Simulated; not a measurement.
Geometry relaxation of BiSe2 (part 1 of 2)

The run: geometry relaxation of BiSe2 (P6/mmm, 3 atoms in the cell). Method and program: DFT PBE, scalar-relativistic, plane waves, PAW, no spin polarisation.

The structure was made by a generator, so it may or may not be a known phase. Figures and captions count atoms from 1; the log counts them from 0 in places.

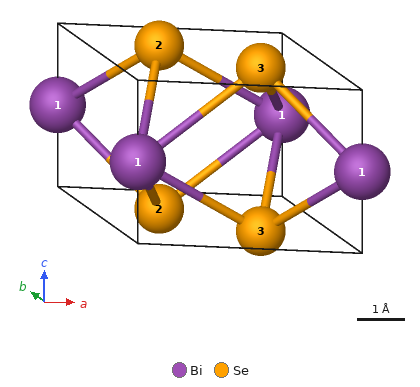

*The structure as given in the input (ball-and-stick view of the cell of the calculation, seen slightly off an axis; atoms are numbered from 1 in the order of the input).*

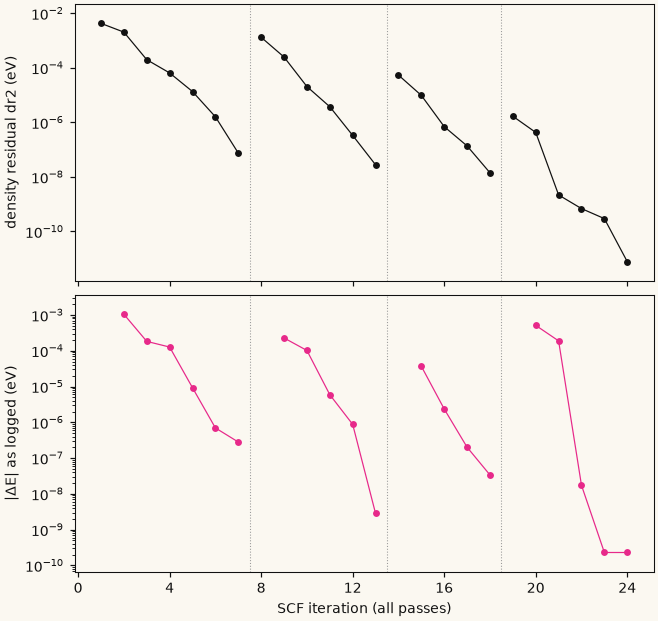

*Convergence of the self-consistent field: density residual dr2 and size of the energy change against the SCF iteration. The dotted lines part the SCF passes of the relaxation: geometry steps, rejected trials and re-solves on a re-selected basis.*

The passes take 7, 6, 5 and 6 iterations.

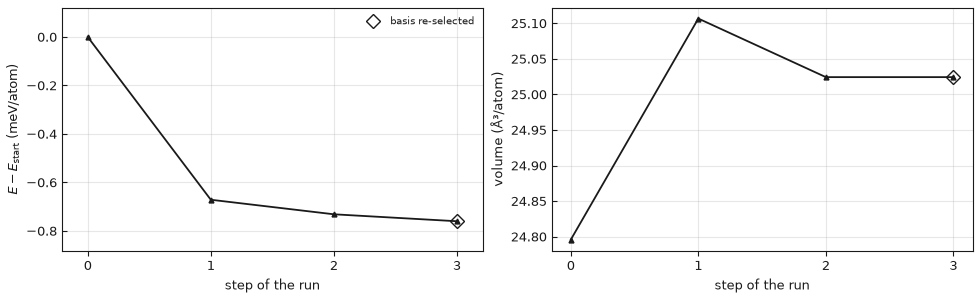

*Progress of the relaxation, step by step (the first geometry is step 0 here and step 1 in the log).*

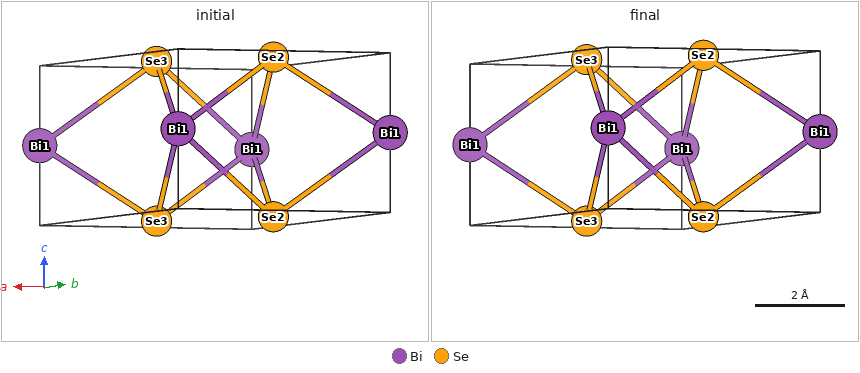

*Before (left) and after (right) the relaxation, at one scale (ball-and-stick view of the cell of the calculation, seen at an oblique angle).*

The energy falls by 0.7 meV per atom in 2 geometry steps. All forces vanish by symmetry, so only the cell relaxes. The pressure goes from 0.39 to 0.01 GPa. The atoms keep their places relative to the cell (all moves are under 0.005 Å). Cell: a = b 4.867 → 4.861 Å (−0.1 %), c 3.627 → 3.668 Å (+1.1 %). Volume +0.9 %. Among the contacts that change: Bi1–Se2 3.344 → 3.353 Å. The space group stays P6/mmm (No. 191). A last SCF at the same geometry on a re-selected plane-wave basis shifts the energy by next to nothing (0.0 meV per atom). (Atoms are counted from 1 in the order of the input.)

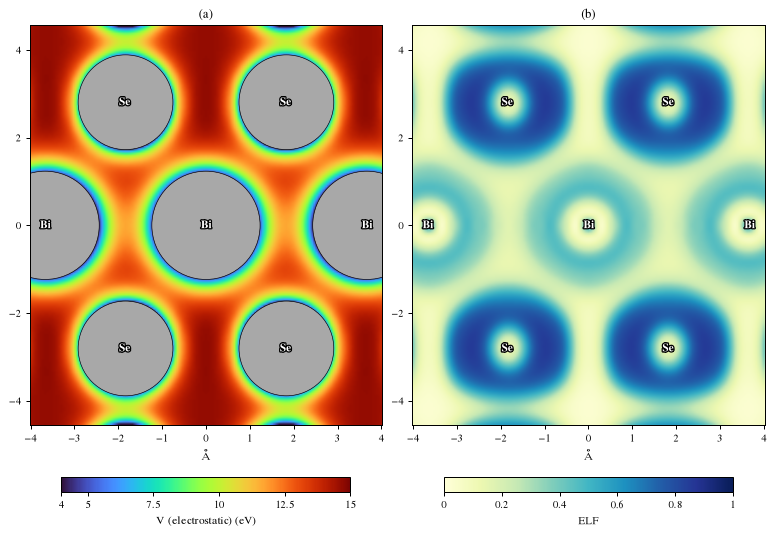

*(a) electrostatic potential energy of an electron; (b) electron localisation function on the (110) plane of the conventional cell. Grey discs, where drawn, cover atomic cores.*

Atoms in the plane: Bi and Se. Bi–Se (3.35 Å): the ELF is about 0.20 at the midpoint (a polar contact without a shared pair, in a metal). The strong features right at Bi lie inside the PAW spheres (semicore, d or f shells) and say nothing about bonding. Outside the cores the potential energy rises away from the atoms and is highest about 1.9 Å from the nearest atoms; outside the discs it spans about 10 eV, and its zero is arbitrary. In a PAW calculation such maps are meaningful between the atoms, not at the nuclei.

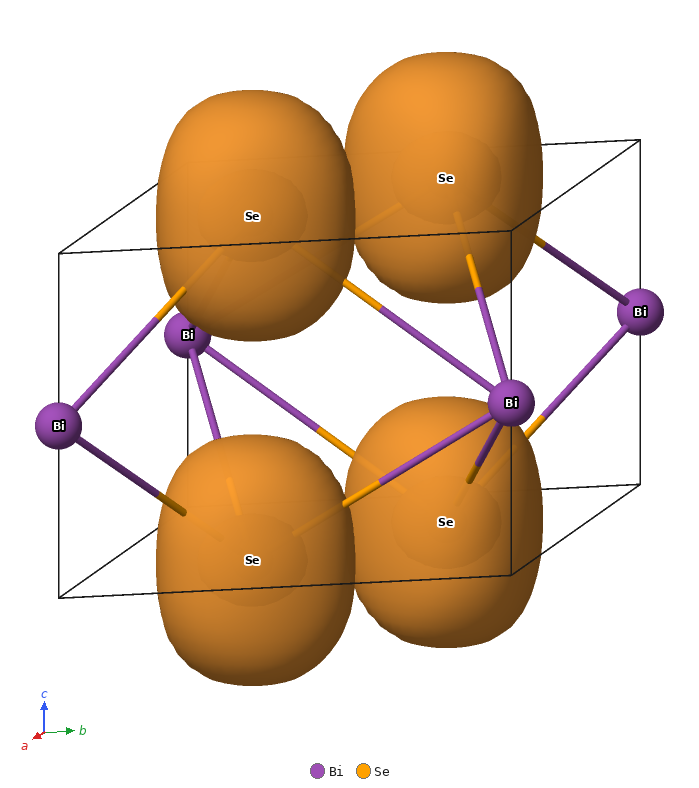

*Isosurface of the ELF at 0.65 (orange), seen slightly off an axis. Only the valence region is drawn (cores and ρ < 0.01 e/Å³ removed). Sticks mark near contacts. The outline is the cell set on symmetry axes.*

Profiles from the grid: Bi–Se (3.35 Å): the ELF is about 0.20 at the midpoint (no shared pair; the contact is polar).

The input and output of the run follow.

### The input
```yaml
crystal:
  lattice:
    - [4.8667235257, 0.0, 0.0]
    - [-2.4333617628, 4.2147062064, 0.0]
    - [0.0, 0.0, 3.6265661913]
  atoms:
    - { symbol: Bi, position: [0.0, 0.0, 0.5] }
    - { symbol: Se, position: [0.3333333333, 0.6666666667, 0.0] }
    - { symbol: Se, position: [0.6666666667, 0.3333333333, 0.0] }
basis:
  ecutwfc: 420
kpoints:
  mp_grid: { grid: [12, 12, 12] }
hamiltonian:
  xc: pbe
scf:
  occupations: { method: gaussian, width: 0.1 }
output:
  forces: true
  stress: true
  eigenvalues: true
  write_density: true
  write_potential: true
  elf: true
  volumetric_format: npy
relax:
  adjacent_minimum: "off"
  f_tol: 0.01
  max_steps: 80
  cell: { stress_tol: 0.05 }
```

Launch command:
```bash
dft run input.yaml --threads 1 --pin off --max-ram 2560MiB --backend cpu --events-out ev --progress --plain --runs-dir out
```

### The program's output
```
Engine: dft, x86_64-unknown-linux-gnu
Pseudopotentials: kind: paw
Pseudopotential: Bi, paw, valence charge 15, recommended cutoff 420 eV (normal), Bi.paw
Pseudopotential: Se, paw, valence charge 16, recommended cutoff 420 eV (normal), Se.paw
Functional definition: PBE
  parameter kappa = 0.804
  parameter beta = 0.06672455060314922
  exchange = pbe_x(kappa = kappa, mu = beta*pi^2/3)
  correlation = pbe_c(beta = beta)
Crystal: 3 atoms, lattice volume = 74.387 Å³
Basis set: ecut = 420 eV, 1435 PW (Γ), exchange–correlation on 72×72×50 points (8 copies of the dense FFT grid, shifted against one another)
Bands: 29, of which v1, the nominal top of the filled ones, is band 24 counted from 1 (23 counted from 0)
Symmetry: 24 space group operations
Space group: P6/mmm (ITA 191), of the structure as read, at distance tolerance 4.2e-5 Å
k-points: 133 of 1728
Non-local potential: Bi, projectors of the file, l = 0: 2, l = 1: 2, l = 2: 2, l = 3: 2
Non-local potential: Se, projectors of the file, l = 0: 2, l = 1: 2, l = 2: 3, l = 3: 1
PAW form: soft (Blöchl's): semilocal exchange-correlation on the pseudo side does not see the compensation charge
PAW one-centre angular grid: Bi, 590 points (default); XC on 64 Gauss nodes
PAW one-centre angular grid: Se, 590 points (default); XC on 64 Gauss nodes
Initial density: superposition of atomic densities (neutral atoms: chi_scale 0, normalization atom), corrected by the library's trained network
Initial wavefunctions: pseudopotential atomic-orbital guess
Functional: x = pbe(κ = 0.804, μ = 0.2195149727645171), c = pbe(β = 0.06672455060314922)
SCF iter   1: F=—  HF=-23333.969693 eV  |F-HF|=—  |Δ(HF+E_count)|=         —  Δρ=1.84e-3  dr2=4.28e-3  ethr=1.77e-3  ⟨swp⟩=6.8  Hψ=16505  notcnv=0
preconditioner: auto → Kerker (q_TF=auto, 2.527 Å⁻¹)  [metal: Δε(μ)=0.015 eV  Ē_g=9.827 eV  σ=0.100 eV  W_gap=0.08  n_scr=20 (ndim 8)  ℏωp=17.8 eV  f_vac=0.000  D(μ)=1.65/eV (n_scr^D=8)]
SCF iter   2: F=—  HF=-23333.968647 eV  |F-HF|=—  |Δ(HF+E_count)|=   1.05e-3  Δρ=1.24e-3  dr2=2.04e-3  ethr=9.10e-6  ⟨swp⟩=2.1  Hψ=6137  notcnv=0
SCF iter   3: F=—  HF=-23333.968829 eV  |F-HF|=—  |Δ(HF+E_count)|=   1.83e-4  Δρ=4.09e-4  dr2=1.99e-4  ethr=4.33e-6  ⟨swp⟩=2.0  Hψ=6846  notcnv=0
SCF iter   4: F=—  HF=-23333.968702 eV  |F-HF|=—  |Δ(HF+E_count)|=   1.27e-4  Δρ=2.67e-4  dr2=6.50e-5  ethr=4.24e-7  ⟨swp⟩=2.0  Hψ=6843  notcnv=0
SCF iter   5: F=—  HF=-23333.968693 eV  |F-HF|=—  |Δ(HF+E_count)|=   9.24e-6  Δρ=9.79e-5  dr2=1.35e-5  ethr=1.38e-7  ⟨swp⟩=3.0  Hψ=7429  notcnv=0
SCF iter   6: F=—  HF=-23333.968694 eV  |F-HF|=—  |Δ(HF+E_count)|=   6.96e-7  Δρ=4.81e-5  dr2=1.60e-6  ethr=2.87e-8  ⟨swp⟩=3.0  Hψ=6940  notcnv=0
SCF iter   7: F=-23333.968693 eV  HF=-23333.968693 eV  |F-HF|=2.72e-8  |Δ(HF+E_count)|=   2.81e-7  Δρ=1.13e-5  dr2=7.50e-8  ethr=2.13e-10  ⟨swp⟩=10.5  Hψ=30440  notcnv=0
SCF 1 converged in 7 iterations: F = -23333.968693 eV  dr2 = 7.50e-8
  greatest PAW one-centre occupation: 1.000 electrons in one spin orbital (limit 2), on the Se atom at site 2 (counted from 0), in its partial waves of l = 2
relax step   1: F+E_penalty+E_count = -23333.96869331 eV  Δ(F+E_penalty+E_count) = +0.000e0 eV  max|allowed force component| = 3.238e-17 eV/Å  Δτ_max = 0.0000 Å  P = +0.392 GPa  Ω = 74.387 Å³  (7 SCF iters, dr2 threshold 1.00e-7 eV, accepted)
Crystal: 3 atoms, lattice volume = 75.320 Å³
Basis set: ecut = 420 eV, 1483 PW (Γ), exchange–correlation on 72×72×50 points (8 copies of the dense FFT grid, shifted against one another)
Initial density: handed on by an earlier stage of this run
Initial wavefunctions: those handed on with the density
iter 1 solved again at ethr=2.96e-6 eV; its pass at ethr=3.10e-3 eV (dr2=1.39e-3 eV) is discarded
SCF iter   1: F=—  HF=-23333.971045 eV  |F-HF|=—  |Δ(HF+E_count)|=         —  Δρ=8.72e-4  dr2=1.32e-3  ethr=2.96e-6  ⟨swp⟩=2.0  Hψ=21220  notcnv=0
preconditioner: auto → Kerker (q_TF=auto, 2.522 Å⁻¹)  [metal: Δε(μ)=0.034 eV  Ē_g=9.785 eV  σ=0.100 eV  W_gap=0.19  n_scr=20 (ndim 8)  ℏωp=17.6 eV  f_vac=0.000  D(μ)=1.53/eV (n_scr^D=8)]
SCF iter   2: F=—  HF=-23333.970816 eV  |F-HF|=—  |Δ(HF+E_count)|=   2.28e-4  Δρ=3.95e-4  dr2=2.49e-4  ethr=2.80e-6  ⟨swp⟩=1.0  Hψ=3857  notcnv=0
SCF iter   3: F=—  HF=-23333.970714 eV  |F-HF|=—  |Δ(HF+E_count)|=   1.02e-4  Δρ=1.22e-4  dr2=2.06e-5  ethr=5.31e-7  ⟨swp⟩=2.5  Hψ=6933  notcnv=0
SCF iter   4: F=—  HF=-23333.970708 eV  |F-HF|=—  |Δ(HF+E_count)|=   5.91e-6  Δρ=5.61e-5  dr2=3.75e-6  ethr=4.38e-8  ⟨swp⟩=2.1  Hψ=6912  notcnv=0
SCF iter   5: F=—  HF=-23333.970707 eV  |F-HF|=—  |Δ(HF+E_count)|=   8.75e-7  Δρ=1.66e-5  dr2=3.33e-7  ethr=7.99e-9  ⟨swp⟩=2.0  Hψ=4621  notcnv=0
SCF iter   6: F=-23333.970707 eV  HF=-23333.970707 eV  |F-HF|=4.06e-9  |Δ(HF+E_count)|=   2.82e-9  Δρ=5.10e-6  dr2=2.78e-8  ethr=6.38e-10  ⟨swp⟩=9.9  Hψ=26707  notcnv=0
SCF 2 converged in 6 iterations: F = -23333.970707 eV  dr2 = 2.78e-8
```

Time and hardware: the PBE cell relaxation behind this (3 atoms in its input) took 78 s on one thread of Intel Xeon at 2.7 GHz, with a peak memory of 0.55 GiB. The host was shared, so the time is rough. The program was a development build.
